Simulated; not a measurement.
# Mo/AlN/Mo: conductance against the thickness of the layer, part 5 of 7

Aim: the conductance of Mo/AlN/Mo junctions as the barrier thickens. Both electrodes are Mo bcc(001); the barrier is AlN zinc blende(001) (N and N faces). In the first transport cell, after relaxation, the nearest pair of electrode and barrier is Mo–N at 2.11 Å, at a slant, at the lower face and Mo–N at 2.16 Å, at a slant, at the upper one. All share a net of side 3.15 Å, which strains the lower electrode by +0.0 % and the barrier by +1.2 %, against typed lattice constants near PBE's. The first steps treat the bulk electrodes alone.

PBE DFT, plane waves, PAW files (the session's first sound run).

So far, transmission at the energy nearest the Fermi level, one spin: step 4 (T(E) of the junction) 7.8e-4; step 5 (27 atoms, atomic planes in the barrier 5, gap between the …) 0.0525; step 6 (29 atoms, atomic planes in the barrier 7, gap between the …) 0.00341. Also channels at the energy nearest the Fermi level, one spin: step 4 1.62.

## (7) Conductance, 31 atoms

Level of this step: PBE DFT, plane waves, PAW files; ballistic transmission by layer matching between semi-infinite leads.

System of this step: Mo/AlN/Mo. The cell holds 31 atoms: 22 Mo, 5 N and 4 Al. Cell: a = 3.150 Å, b = 3.150 Å, c = 57.370 Å, α = 90.0°, β = 90.0°, γ = 90.0°. Regions: left electrode, 11 atoms (11 Mo); barrier, 9 atoms (5 N and 4 Al); right electrode, 11 atoms (11 Mo). Vacuum lies along c.

Barrier layers are added or taken out in the middle, and the relaxed faces stay.

Contents of input.yaml:

```yaml
crystal:
  lattice:
    - [3.15, 0.0, 0.0]
    - [0.0, 3.15, 0.0]
    - [0.0, 0.0, 57.3702101257]
  atoms:
    - { symbol: Mo, position: [0.0, 0.0, 0.1220145435] }
    - { symbol: Mo, position: [0.5, 0.5, 0.149617847] }
    - { symbol: Mo, position: [0.0, 0.0, 0.1772211506] }
    - { symbol: Mo, position: [0.5, 0.5, 0.2048244541] }
    - { symbol: Mo, position: [0.0, 0.0, 0.2324277576] }
    - { symbol: Mo, position: [0.5, 0.5, 0.2600310611] }
    - { symbol: Mo, position: [0.0, 0.0, 0.2876343646] }
    - { symbol: Mo, position: [0.5, 0.5, 0.3152376681] }
    - { symbol: Mo, position: [0.0, 0.0, 0.3428409717] }
    - { symbol: Mo, position: [0.5, 0.5, 0.3704442752] }
    - { symbol: Mo, position: [0.0, 0.0, 0.398435499] }
    - { symbol: "N", position: [0.5, 0.0, 0.4228833064] }
    - { symbol: Al, position: [0.5, 0.5, 0.4413411061] }
    - { symbol: "N", position: [0.0, 0.5, 0.4605895182] }
    - { symbol: Al, position: [0.0, 0.0, 0.4793937677] }
    - { symbol: "N", position: [0.5, 0.0, 0.4985425783] }
    - { symbol: Al, position: [0.5, 0.5, 0.5173402948] }
    - { symbol: "N", position: [0.0, 0.5, 0.5364709632] }
    - { symbol: Al, position: [0.0, 0.0, 0.5552749129] }
    - { symbol: "N", position: [0.5, 0.0, 0.5758728958] }
    - { symbol: Mo, position: [0.0, 0.0, 0.6015615849] }
    - { symbol: Mo, position: [0.5, 0.5, 0.6295557248] }
    - { symbol: Mo, position: [0.0, 0.0, 0.6571590283] }
    - { symbol: Mo, position: [0.5, 0.5, 0.6847623319] }
    - { symbol: Mo, position: [0.0, 0.0, 0.7123656354] }
    - { symbol: Mo, position: [0.5, 0.5, 0.7399689389] }
    - { symbol: Mo, position: [0.0, 0.0, 0.7675722424] }
    - { symbol: Mo, position: [0.5, 0.5, 0.7951755459] }
    - { symbol: Mo, position: [0.0, 0.0, 0.8227788494] }
    - { symbol: Mo, position: [0.5, 0.5, 0.850382153] }
    - { symbol: Mo, position: [0.0, 0.0, 0.8779854565] }
kpoints:
  mp_grid: { grid: [8, 8, 1] }
scf:
  occupations: { method: fermi_dirac, width: 0.1 }
  max_iter: 150
hamiltonian:
  xc: pbe
output:
  transmission:
    kmesh: [26, 26]
    e_range: [-0.26, 0.27]
    de: 0.0375
    leads: [[4, 5], [25, 26]]
```

On the command line:

```sh
> dft run input.yaml --threads 4 --pin off --max-ram 12288MiB --backend cpu --events-out ev --progress --plain --runs-dir out
```

Numbers of over 12 decimals in the logs are rounded to 6 here.

The program printed:

```text
[...]
Crystal: 31 atoms, lattice volume = 569.256 Å³
Basis set: ecut = 420 eV, 11183 PW (Γ)
Bands: 207, of which v1, the nominal top of the filled ones, is band 173 counted from 1 (172 counted from 0)
Symmetry: 4 space group operations
[...]
k-points: 25 of 64
[...]
channels       : 1.606509e0 a spin
[...]
slowest decay  : 0.0099 /Å at (0.2308, 0.1923)
[...]
filled         : 31.5 meV under the level at which it is neutral
    channels       : 1.612426e0 a spin
[...]
slowest decay  : 0.0651 /Å at (0.4615, 0.1923)
  junction   : crystal 0 to crystal 1, 14.82 to 42.36 Å
    transmission   : 1.109735e-3 a spin
[...]
resistance     : 1.0803e0 Ω µm² beyond half of each lead's own
[key lines of the parts left out:]
SCF converged after 10 iterations
Free energy (F): -113107.384520 eV
Fermi energy:    13.250141 eV
```

Wall time 12 min (4 threads of Arm Neoverse V1, shared host); peak memory 3.6 GiB.

G = 9.2e11 S/m² (1/G = 1.08 Ω µm²), 0.35 times the step before of this kind. The largest error estimate is 70 %, from the leads' potential steps. In the worse lead the potential repeats within 55 meV, which the program flags as too much for a lead, so G carries that doubt.

## (8) Conductance on a fine mesh, atomic planes in the barrier 11, gap between the electrodes 13.83 Å

System of this step: Mo/AlN/Mo. The cell holds 33 atoms: 22 Mo, 6 N and 5 Al. Cell: a = 3.150 Å, b = 3.150 Å, c = 59.547 Å, α = 90.0°, β = 90.0°, γ = 90.0°. Regions: left electrode, 11 atoms (11 Mo); barrier, 11 atoms (6 N and 5 Al); right electrode, 11 atoms (11 Mo). Vacuum lies along c.

Barrier layers are added or taken out in the middle, and the relaxed faces stay.

Contents of input.yaml:

```yaml
crystal:
  lattice:
    - [3.15, 0.0, 0.0]
    - [0.0, 3.15, 0.0]
    - [0.0, 0.0, 59.547210357]
  atoms:
    - { symbol: Mo, position: [0.0, 0.0, 0.1175537856] }
    - { symbol: Mo, position: [0.5, 0.5, 0.1441479336] }
    - { symbol: Mo, position: [0.0, 0.0, 0.1707420815] }
    - { symbol: Mo, position: [0.5, 0.5, 0.1973362295] }
    - { symbol: Mo, position: [0.0, 0.0, 0.2239303775] }
    - { symbol: Mo, position: [0.5, 0.5, 0.2505245254] }
    - { symbol: Mo, position: [0.0, 0.0, 0.2771186734] }
    - { symbol: Mo, position: [0.5, 0.5, 0.3037128213] }
    - { symbol: Mo, position: [0.0, 0.0, 0.3303069693] }
    - { symbol: Mo, position: [0.5, 0.5, 0.3569011173] }
    - { symbol: Mo, position: [0.0, 0.0, 0.3838690035] }
    - { symbol: "N", position: [0.5, 0.0, 0.4074230178] }
    - { symbol: Al, position: [0.5, 0.5, 0.4252060146] }
    - { symbol: "N", position: [0.0, 0.5, 0.4437507195] }
    - { symbol: Al, position: [0.0, 0.0, 0.4618675001] }
    - { symbol: "N", position: [0.5, 0.0, 0.4803162449] }
    - { symbol: Al, position: [0.5, 0.5, 0.4984267313] }
    - { symbol: "N", position: [0.0, 0.5, 0.5168754761] }
    - { symbol: Al, position: [0.0, 0.0, 0.5349859625] }
    - { symbol: "N", position: [0.5, 0.0, 0.5534172284] }
    - { symbol: Al, position: [0.5, 0.5, 0.5715337201] }
    - { symbol: "N", position: [0.0, 0.5, 0.5913786567] }
    - { symbol: Mo, position: [0.5, 0.5, 0.616128187] }
    - { symbol: Mo, position: [0.0, 0.0, 0.6430988827] }
    - { symbol: Mo, position: [0.5, 0.5, 0.6696930307] }
    - { symbol: Mo, position: [0.0, 0.0, 0.6962871787] }
    - { symbol: Mo, position: [0.5, 0.5, 0.7228813266] }
    - { symbol: Mo, position: [0.0, 0.0, 0.7494754746] }
    - { symbol: Mo, position: [0.5, 0.5, 0.7760696225] }
    - { symbol: Mo, position: [0.0, 0.0, 0.8026637705] }
    - { symbol: Mo, position: [0.5, 0.5, 0.8292579185] }
    - { symbol: Mo, position: [0.0, 0.0, 0.8558520664] }
    - { symbol: Mo, position: [0.5, 0.5, 0.8824462144] }
kpoints:
  mp_grid: { grid: [8, 8, 1] }
scf:
  occupations: { method: fermi_dirac, width: 0.1 }
  max_iter: 150
hamiltonian:
  xc: pbe
output:
  transmission:
    kmesh: [26, 26]
    e_range: [-0.26, 0.27]
    de: 0.0375
    leads: [[4, 5], [27, 28]]
```

The program printed:

```text
[...]
Crystal: 33 atoms, lattice volume = 590.857 Å³
Basis set: ecut = 420 eV, 11639 PW (Γ)
Bands: 212, of which v1, the nominal top of the filled ones, is band 177 counted from 1 (176 counted from 0)
Symmetry: 4 space group operations
[...]
k-points: 25 of 64
[...]
channels       : 1.606509e0 a spin
[...]
slowest decay  : 0.0099 /Å at (0.2308, 0.1923)
[...]
filled         : 31.5 meV under the level at which it is neutral
    channels       : 1.612426e0 a spin
[...]
slowest decay  : 0.0651 /Å at (0.4615, 0.1923)
  junction   : crystal 0 to crystal 1, 14.82 to 44.54 Å
    transmission   : 7.346633e-5 a spin
[...]
resistance     : 1.7774e1 Ω µm² beyond half of each lead's own
[key lines of the parts left out:]
SCF converged after 10 iterations
Free energy (F): -114031.589216 eV
Fermi energy:    13.081115 eV
```

Wall time 11 min (4 threads); peak memory 3.8 GiB.

G = 5.6e10 S/m² (1/G = 17.8 Ω µm²), 0.061 times the step before of this kind. The largest error estimate is 73 %, from the leads' potential steps. In the worse lead the potential repeats within 55 meV, which the program flags as too much for a lead, so G carries that doubt.

## (9) Conductance on a fine mesh, atomic planes in the barrier 13, gap between the electrodes 16.01 Å

System of this step: Mo/AlN/Mo. The cell holds 35 atoms: 22 Mo, 7 N and 6 Al. Cell: a = 3.150 Å, b = 3.150 Å, c = 61.724 Å, α = 90.0°, β = 90.0°, γ = 90.0°. Regions: left electrode, 11 atoms (11 Mo); barrier, 13 atoms (7 N and 6 Al); right electrode, 11 atoms (11 Mo). Vacuum lies along c.

Barrier layers are added or taken out in the middle, and the relaxed faces stay.

Contents of input.yaml:

```yaml
crystal:
  lattice:
    - [3.15, 0.0, 0.0]
    - [0.0, 3.15, 0.0]
    - [0.0, 0.0, 61.7242105883]
  atoms:
    - { symbol: Mo, position: [0.0, 0.0, 0.1134076877] }
    - { symbol: Mo, position: [0.5, 0.5, 0.1390638656] }
    - { symbol: Mo, position: [0.0, 0.0, 0.1647200434] }
    - { symbol: Mo, position: [0.5, 0.5, 0.1903762212] }
    - { symbol: Mo, position: [0.0, 0.0, 0.216032399] }
    - { symbol: Mo, position: [0.5, 0.5, 0.2416885769] }
    - { symbol: Mo, position: [0.0, 0.0, 0.2673447547] }
    - { symbol: Mo, position: [0.5, 0.5, 0.2930009325] }
    - { symbol: Mo, position: [0.0, 0.0, 0.3186571103] }
    - { symbol: Mo, position: [0.5, 0.5, 0.3443132882] }
    - { symbol: Mo, position: [0.0, 0.0, 0.3703300226] }
    - { symbol: "N", position: [0.5, 0.0, 0.3930532916] }
    - { symbol: Al, position: [0.5, 0.5, 0.4102090858] }
    - { symbol: "N", position: [0.0, 0.5, 0.4280997227] }
    - { symbol: Al, position: [0.0, 0.0, 0.4455775282] }
    - { symbol: "N", position: [0.5, 0.0, 0.4633755896] }
    - { symbol: Al, position: [0.5, 0.5, 0.4808473229] }
    - { symbol: "N", position: [0.0, 0.5, 0.4986453842] }
    - { symbol: Al, position: [0.0, 0.0, 0.5161171175] }
    - { symbol: "N", position: [0.5, 0.0, 0.5339151789] }
    - { symbol: Al, position: [0.5, 0.5, 0.5513869121] }
    - { symbol: "N", position: [0.0, 0.5, 0.569168111] }
    - { symbol: Al, position: [0.0, 0.0, 0.5866456378] }
    - { symbol: "N", position: [0.5, 0.0, 0.6057906475] }
    - { symbol: Mo, position: [0.0, 0.0, 0.629667267] }
    - { symbol: Mo, position: [0.5, 0.5, 0.6556867118] }
    - { symbol: Mo, position: [0.0, 0.0, 0.6813428897] }
    - { symbol: Mo, position: [0.5, 0.5, 0.7069990675] }
    - { symbol: Mo, position: [0.0, 0.0, 0.7326552453] }
    - { symbol: Mo, position: [0.5, 0.5, 0.7583114231] }
    - { symbol: Mo, position: [0.0, 0.0, 0.783967601] }
    - { symbol: Mo, position: [0.5, 0.5, 0.8096237788] }
    - { symbol: Mo, position: [0.0, 0.0, 0.8352799566] }
    - { symbol: Mo, position: [0.5, 0.5, 0.8609361344] }
    - { symbol: Mo, position: [0.0, 0.0, 0.8865923123] }
kpoints:
  mp_grid: { grid: [8, 8, 1] }
scf:
  occupations: { method: fermi_dirac, width: 0.1 }
  max_iter: 150
hamiltonian:
  xc: pbe
output:
  transmission:
    kmesh: [26, 26]
    e_range: [-0.26, 0.27]
    de: 0.0375
    leads: [[4, 5], [29, 30]]
```

The program printed:

```text
[...]
Crystal: 35 atoms, lattice volume = 612.458 Å³
Basis set: ecut = 420 eV, 12095 PW (Γ)
Bands: 217, of which v1, the nominal top of the filled ones, is band 181 counted from 1 (180 counted from 0)
Symmetry: 4 space group operations
[...]
k-points: 25 of 64
[...]
channels       : 1.606509e0 a spin
[...]
slowest decay  : 0.0099 /Å at (0.2308, 0.1923)
[...]
filled         : 31.5 meV under the level at which it is neutral
    channels       : 1.612426e0 a spin
[...]
slowest decay  : 0.0650 /Å at (0.4615, 0.1923)
  junction   : crystal 0 to crystal 1, 14.82 to 46.71 Å
    transmission   : 3.431387e-5 a spin
[...]
resistance     : 3.7743e1 Ω µm² beyond half of each lead's own
[key lines of the parts left out:]
SCF converged after 11 iterations
Free energy (F): -114955.794641 eV
Fermi energy:    12.924030 eV
```

Wall time 12 min (4 threads); peak memory 4 GiB; 38 min of CPU time.

One spin. Table of transmission, zone mean by energy, zero at the Fermi level:

```tsv
energy (eV)	transmission, zone mean
-0.260	6.8e-5
-0.223	6.4e-5
-0.185	6.1e-5
-0.147	5.5e-5
-0.110	4.6e-5
-0.072	4.0e-5
-0.035	3.5e-5
0.003	3.4e-5
0.040	3.1e-5
0.077	2.9e-5
0.115	2.9e-5
0.152	2.7e-5
0.190	2.6e-5
0.228	2.7e-5
0.265	2.5e-5
```

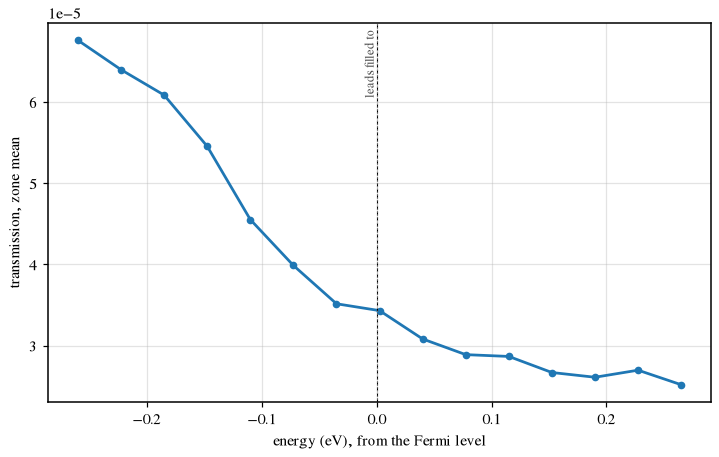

Transmission, zone mean, plotted against energy.

G = 2.6e10 S/m² (1/G = 37.7 Ω µm²), 0.47 times the step before of this kind. Apart from band edges and resonances, the largest error estimate is 47 %, from the leads' potential steps. For edges and narrow resonances that could lie between the energies solved the program puts 388 %, while dropping every other energy moves G by 2.4 %. In the worse lead the potential repeats within 55 meV, which the program flags as too much for a lead, so G carries that doubt.

## (10) Conductance on a fine mesh, atomic planes in the barrier 15, gap between the electrodes 18.18 Å

System of this step: Mo/AlN/Mo. The cell holds 37 atoms: 22 Mo, 8 N and 7 Al. Its edges and angles: a = 3.150 Å, b = 3.150 Å, c = 63.901 Å, α = 90.0°, β = 90.0°, γ = 90.0°. Regions: left electrode, 11 atoms (11 Mo); barrier, 15 atoms (8 N and 7 Al); right electrode, 11 atoms (11 Mo). Vacuum lies along c.

Barrier layers are added or taken out in the middle, and the relaxed faces stay.

Contents of input.yaml:

```yaml
crystal:
  lattice:
    - [3.15, 0.0, 0.0]
    - [0.0, 3.15, 0.0]
    - [0.0, 0.0, 63.9012108196]
  atoms:
    - { symbol: Mo, position: [0.0, 0.0, 0.1095440902] }
    - { symbol: Mo, position: [0.5, 0.5, 0.1343262078] }
    - { symbol: Mo, position: [0.0, 0.0, 0.1591083254] }
    - { symbol: Mo, position: [0.5, 0.5, 0.183890443] }
    - { symbol: Mo, position: [0.0, 0.0, 0.2086725607] }
    - { symbol: Mo, position: [0.5, 0.5, 0.2334546783] }
    - { symbol: Mo, position: [0.0, 0.0, 0.2582367959] }
    - { symbol: Mo, position: [0.5, 0.5, 0.2830189135] }
    - { symbol: Mo, position: [0.0, 0.0, 0.3078010312] }
    - { symbol: Mo, position: [0.5, 0.5, 0.3325831488] }
    - { symbol: Mo, position: [0.0, 0.0, 0.3577135395] }
    - { symbol: "N", position: [0.5, 0.0, 0.3796626673] }
    - { symbol: Al, position: [0.5, 0.5, 0.3962339942] }
    - { symbol: "N", position: [0.0, 0.5, 0.4135151291] }
    - { symbol: Al, position: [0.0, 0.0, 0.4303974969] }
    - { symbol: "N", position: [0.5, 0.0, 0.4475892101] }
    - { symbol: Al, position: [0.5, 0.5, 0.4644657126] }
    - { symbol: "N", position: [0.0, 0.5, 0.4816574257] }
    - { symbol: Al, position: [0.0, 0.0, 0.4985339282] }
    - { symbol: "N", position: [0.5, 0.0, 0.5157256414] }
    - { symbol: Al, position: [0.5, 0.5, 0.5326021439] }
    - { symbol: "N", position: [0.0, 0.5, 0.5497938571] }
    - { symbol: Al, position: [0.0, 0.0, 0.5666703595] }
    - { symbol: "N", position: [0.5, 0.0, 0.5838457847] }
    - { symbol: Al, position: [0.5, 0.5, 0.6007278834] }
    - { symbol: "N", position: [0.0, 0.5, 0.6192206568] }
    - { symbol: Mo, position: [0.5, 0.5, 0.6422838424] }
    - { symbol: Mo, position: [0.0, 0.0, 0.6674168512] }
    - { symbol: Mo, position: [0.5, 0.5, 0.6921989688] }
    - { symbol: Mo, position: [0.0, 0.0, 0.7169810865] }
    - { symbol: Mo, position: [0.5, 0.5, 0.7417632041] }
    - { symbol: Mo, position: [0.0, 0.0, 0.7665453217] }
    - { symbol: Mo, position: [0.5, 0.5, 0.7913274393] }
    - { symbol: Mo, position: [0.0, 0.0, 0.816109557] }
    - { symbol: Mo, position: [0.5, 0.5, 0.8408916746] }
    - { symbol: Mo, position: [0.0, 0.0, 0.8656737922] }
    - { symbol: Mo, position: [0.5, 0.5, 0.8904559098] }
kpoints:
  mp_grid: { grid: [8, 8, 1] }
scf:
  occupations: { method: fermi_dirac, width: 0.1 }
  max_iter: 150
hamiltonian:
  xc: pbe
output:
  transmission:
    kmesh: [26, 26]
    e_range: [-0.26, 0.27]
    de: 0.0375
    leads: [[4, 5], [31, 32]]
```

The program printed:

```text
[...]
Crystal: 37 atoms, lattice volume = 634.060 Å³
Basis set: ecut = 420 eV, 12493 PW (Γ)
Bands: 222, of which v1, the nominal top of the filled ones, is band 185 counted from 1 (184 counted from 0)
Symmetry: 4 space group operations
[...]
k-points: 25 of 64
[...]
channels       : 1.606509e0 a spin
[...]
slowest decay  : 0.0099 /Å at (0.2308, 0.1923)
[...]
filled         : 31.5 meV under the level at which it is neutral
    channels       : 1.612426e0 a spin
[...]
slowest decay  : 0.0651 /Å at (0.4615, 0.1923)
  junction   : crystal 0 to crystal 1, 14.82 to 48.89 Å
    transmission   : 2.680263e-6 a spin
[...]
resistance     : 4.6466e2 Ω µm² beyond half of each lead's own
[key lines of the parts left out:]
SCF converged after 12 iterations
Free energy (F): -115879.999564 eV
Fermi energy:    12.777667 eV
```

The job ended after 14 min (4 threads; peak memory 4.2 GiB; 41 min of CPU time).

One spin. Transmission, zone mean against energy, zero at the Fermi level:

```tsv
energy (eV)	transmission, zone mean
-0.260	7.5e-6
-0.223	6.4e-6
-0.185	5.4e-6
-0.147	4.4e-6
-0.110	3.5e-6
-0.072	3.2e-6
-0.035	2.8e-6
0.003	2.7e-6
0.040	2.5e-6
0.077	2.5e-6
0.115	2.5e-6
0.152	2.6e-6
0.190	2.8e-6
0.228	3.0e-6
0.265	3.2e-6
```

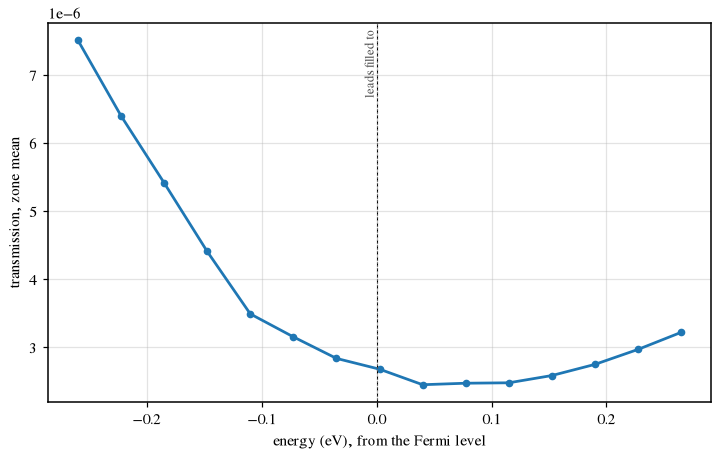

Transmission, zone mean against energy.

G = 2.2e9 S/m² (1/G = 465 Ω µm²), 0.081 times the step before of this kind. The largest error estimate is 57 %, from the leads' potential steps. In the worse lead the potential repeats within 55 meV, which the program flags as too much for a lead, so G carries that doubt.

(Continued in part 6 of 7.)

[Logs are printed without paths, hosts, clocks, repeated set-up lines and the standing remarks that a program may print on its own settings, such as how far it seeks lower states.]

[Hosts, paths, dates, database ids (printed as entryN), source tags and the programs' standing remarks are cut or masked in the printed files.]
